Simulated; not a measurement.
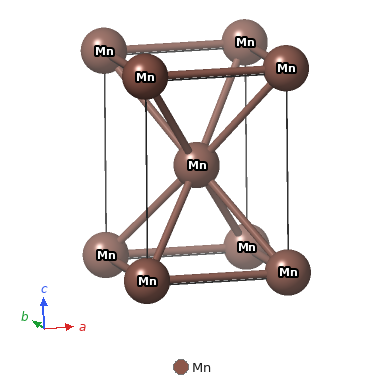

Crystal structure, ball-and-stick style, seen slightly off an axis. The outline marks the simulation cell.

```cif
data_structure
_symmetry_space_group_name_H-M 'P 1'
_symmetry_Int_Tables_number 1
_cell_length_a 2.4214
_cell_length_b 2.4236
_cell_length_c 3.4182
_cell_angle_alpha 88.100
_cell_angle_beta 89.624
_cell_angle_gamma 90.414
_cell_volume 20.05
loop_
_atom_site_label
_atom_site_type_symbol
_atom_site_fract_x
_atom_site_fract_y
_atom_site_fract_z
_atom_site_occupancy
Mn1 Mn 0.00022 0.01465 0.02245 1
Mn2 Mn 0.50281 0.50521 0.50654 1
```

Setup: DFT, PAW plane waves, HSE06; a kinetic-energy cutoff of 420 eV, a 7×7×5 mesh of k-points, Fermi-Dirac smearing of 0.1 eV, collinear spins.

> Which sites are magnetic, and in what arrangement?

In the lowest state found: antiferromagnetic (within this cell). Site moments: 1 Mn +2.8 μB and 1 Mn −2.8 μB. The net spin moment of the whole cell is 0.0 μB.

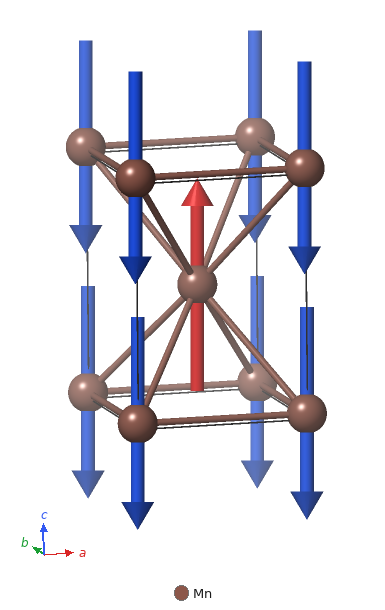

Arrows are the site magnetic moments above 0.25 μB; longer means larger, and red and blue are up and down (without spin-orbit coupling the axis itself is arbitrary).

The model is a known structure type with the cell strained and the atoms shaken on purpose; its atoms and cell weren't optimised. It went into a calculation with the program.

At this level of theory the cell isn't at rest (compressed, at 72 GPa and force components up to 0.9 eV/Å), so its distances can differ from those at equilibrium, the more so the softer the solid, and its magnetic state may change on relaxation.

The run behind this (2 atoms in its input) took 2.9 min of wall time on 2 threads (processor not recorded). The program was a development build.
